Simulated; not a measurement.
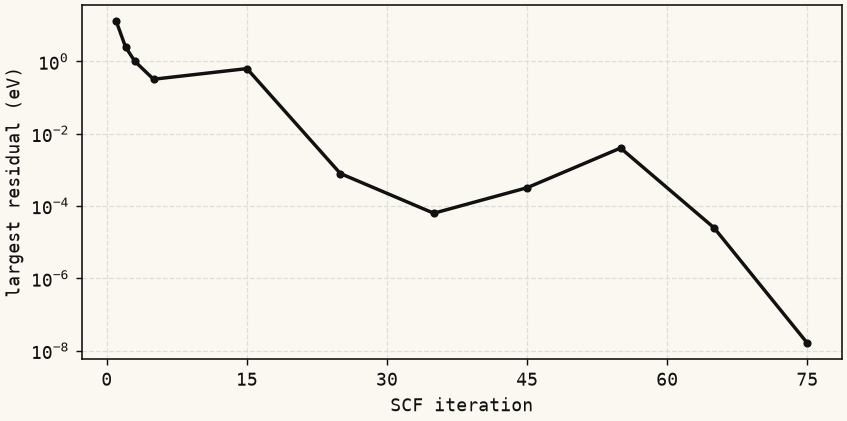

Figure. SCF iterations of a calculation: largest residual. The run: FeO (P1, 4 atoms in the cell), by the program, DFT, PBE+U, PAW (an earlier, harder data set), plane waves, scalar-relativistic; cutoff 930 eV, 3×3×3 k-mesh, Fermi–Dirac smearing of 0.1 eV, collinear spins, U = 4.6 eV on Fe d. Setting under test: default search for lower states. Only some iterations were kept.

Converged, in 75 iterations. The residual falls unevenly and jumps up by a factor of two or more twice between kept points. The residual starts near 10 and ends near 2 × 10⁻⁸ eV.

Time and hardware: the PBE+U single point behind this (4 atoms in its input) took 79 s of wall time on 2 threads (processor not recorded). The program was a development build.
